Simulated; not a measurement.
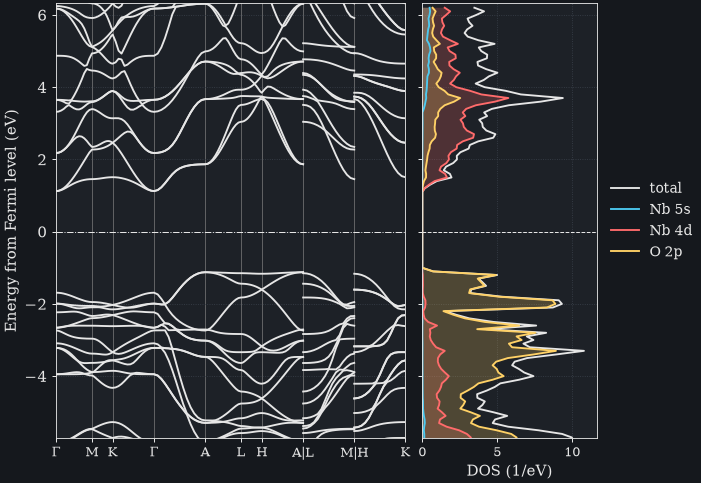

What does this figure show?

Band structure and density of states of Nb₂O₅, space group P-3m1 (No. 164), 7 atoms in the cell. Computed with an electronic-structure code: DFT PBE, scalar-relativistic, plane waves, PAW, no spin polarisation, 6×6×8 k mesh, 420 eV cutoff. Energies are counted from the Fermi level. The partial curves are projected on Löwdin-orthogonalised atomic shells.

The material is gapped. The gap along this path is 2.25 eV and indirect, from the valence-band top at A to the conduction-band bottom at Γ; the smallest direct gap is 2.81 eV, at Γ. Two bands meet at the valence-band top at A: it is doubly degenerate (spin aside). The top valence band spans 0.9 eV and the lowest conduction band 2.5 eV. The direct gaps are 2.81 eV at Γ, 3.40 eV at M and 2.99 eV at A.

The structure is an invented one, so it need not be a known or stable phase.

Cost: the PBE single point behind this (7 atoms in its input) took 2.1 min of wall time on one thread of Arm Neoverse V2, with a peak memory of 0.69 GiB. The host was shared, and the program was a development build.
